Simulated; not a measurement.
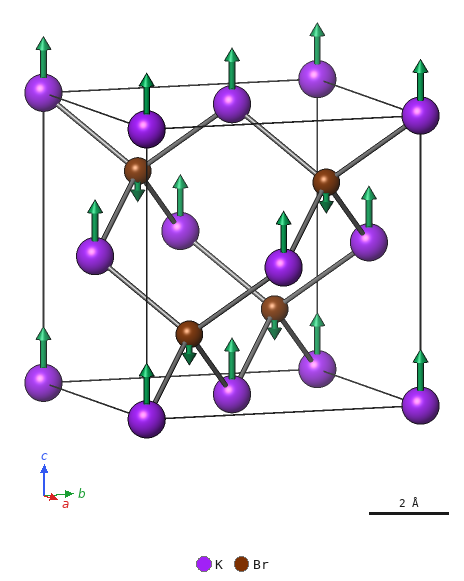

One vibrational mode of solid KBr (a generated structure) at the zone centre. The green arrows give the relative displacements of the atoms. A ball-and-stick model of the conventional cell (4 times the calculation's cell), seen slightly off an axis. Lengths and directions refer to the drawn axes.

The calculation used DFT PBE, scalar-relativistic, plane waves, PAW.

The input:
```yaml
crystal:
  lattice:
    - [0.0, 3.7204477947, 3.7204477947]
    - [3.7204477947, 0.0, 3.7204477947]
    - [3.7204477947, 3.7204477947, 0.0]
  atoms:
    - { symbol: K, position: [0.0, 0.0, 0.0] }
    - { symbol: Br, position: [0.25, 0.25, 0.25] }
basis:
  ecutwfc: 420
kpoints:
  mp_grid: { grid: [6, 6, 6] }
hamiltonian:
  xc: pbe
scf:
  occupations: { method: fixed }
output:
  eigenvalues: true
phonons:
  method: dfpt
  dielectric: true
  rigid_motions: translations
  eigenvectors: true
  qmesh: [2, 2, 2]
  temperatures: { t_max: 1000, t_step: 100 }
  qpath:
    path:
      - [[0.0, 0.0, 0.0], [-0.5, -0.5, 0.0], [-0.375, -0.375, 0.25]]
      - [[-0.375, 0.0, 0.375], [0.0, 0.0, 0.0], [0.0, 0.0, 0.5], [-0.5, -0.25, 0.25], [-0.5, -0.5, 0.0]]
    npoints: 8
```

Command:
```bash
dft run input.yaml --threads 1 --pin off --max-ram 2560MiB --backend cpu --events-out ev --progress --plain --runs-dir out
```

Frequencies are those without the non-analytic (LO–TO) term.

What mode is this, and where does it lie in the spectrum?

Answer. This is the T₂ mode (triply degenerate; one member of the set is drawn) at 14.0 meV, the only optical level, infrared- and Raman-active by symmetry. The K sublattice moves against the Br sublattice, along c; the kinetic energy is shared as K 67 %, Br 33 %. Its infrared intensity is 2.8 (D/Å)²/amu for the set. The value is the transverse one; the longitudinal partner lies at 150 cm⁻¹.

Cost: the PBE phonon run behind this needed 65 s (wall time) on one thread of Arm Neoverse V1, with a peak memory of 0.55 GiB. The host was shared, and the program was a development build.
